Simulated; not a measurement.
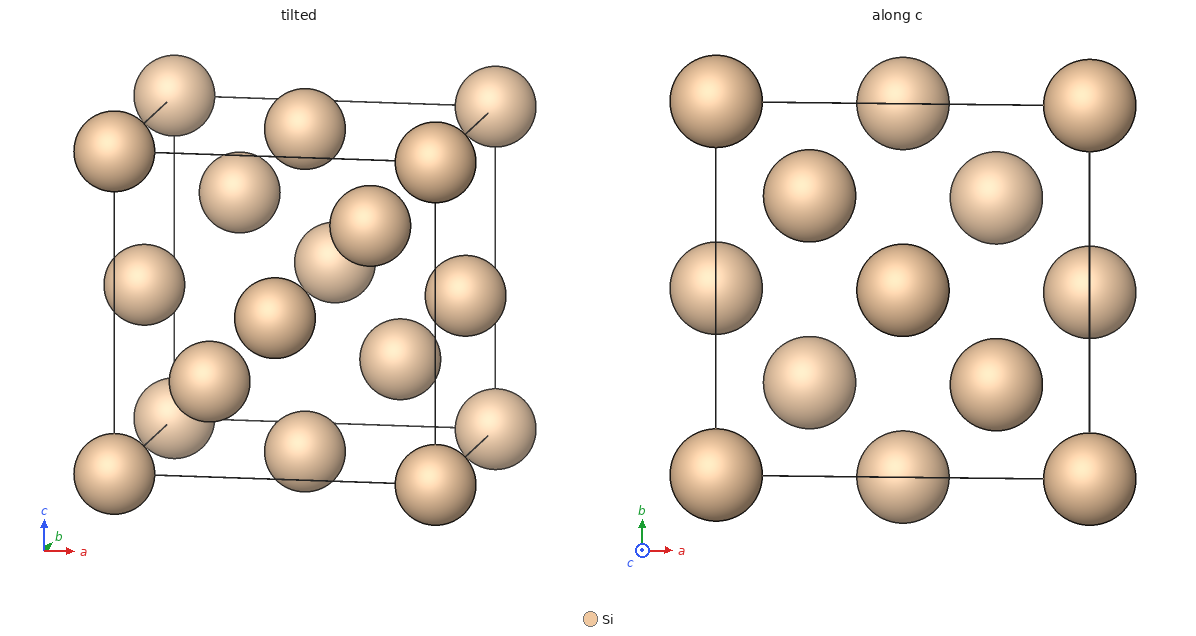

Drawn in the spheres-only manner and seen slightly off an axis and along the c axis. Lines trace the edges of the drawn cell (a repeat of the simulation cell).

Si, a = 5.444 Å, b = 5.444 Å, c = 5.444 Å, α = 90.00°, β = 90.00°, γ = 90.64°. Strictly the space group is Imma (No. 74, within 0.01 Å). It is a distorted form of a face-centred cubic structure, space group Fd-3m (No. 227) within 0.25 Å: diamond. Origin of the cell: a structure type filled with this element by a generator (whether the element takes this form wasn't checked). The cell was then strained or its atoms displaced on purpose. It was run through an electronic-structure code as a DFT input.

This one geometry was computed with an electronic-structure code (DFT, plane waves, PAW) at three levels of theory: PBE, r2SCAN and HSE06. It was relaxed with r2SCAN and then strained.

### Which level gives the highest pressure at this volume, and what does that say about its equilibrium volume?

Highest: PBE (1.3 GPa), which points to the largest equilibrium volume. Lowest, with the smallest volume: r2SCAN (0.0 GPa) and HSE06 (-0.2 GPa). Levels within 0.5 GPa of each other can't be told apart.

### How does the band gap change with the level of theory?

PBE: a gap of 0.54 eV, indirect; r2SCAN: a gap of 0.73 eV, indirect; HSE06: a gap of 1.10 eV, indirect.

### Collect the results in a table.

| level | cutoff (eV) | k-mesh of the run's cell | gap (eV) | pressure (GPa) |
| --- | --- | --- | --- | --- |
| PBE | 420 | 8×8×8 | 0.54 | 1.3 |
| r2SCAN | 500 | 8×8×8 | 0.73 | 0.0 |
| HSE06 | 420 | 6×6×6 | 1.10 | -0.2 |

Gaps are taken on the k-mesh, the band path or extra points of each run.

Wall time of the runs with 2 atoms in the input: PBE single point, 1.5 s; r2SCAN single point, 3.2 s; HSE06 single point, 47 s. They ran on 4 threads (processor not recorded). This isn't a like-for-like benchmark. The program was a development build.
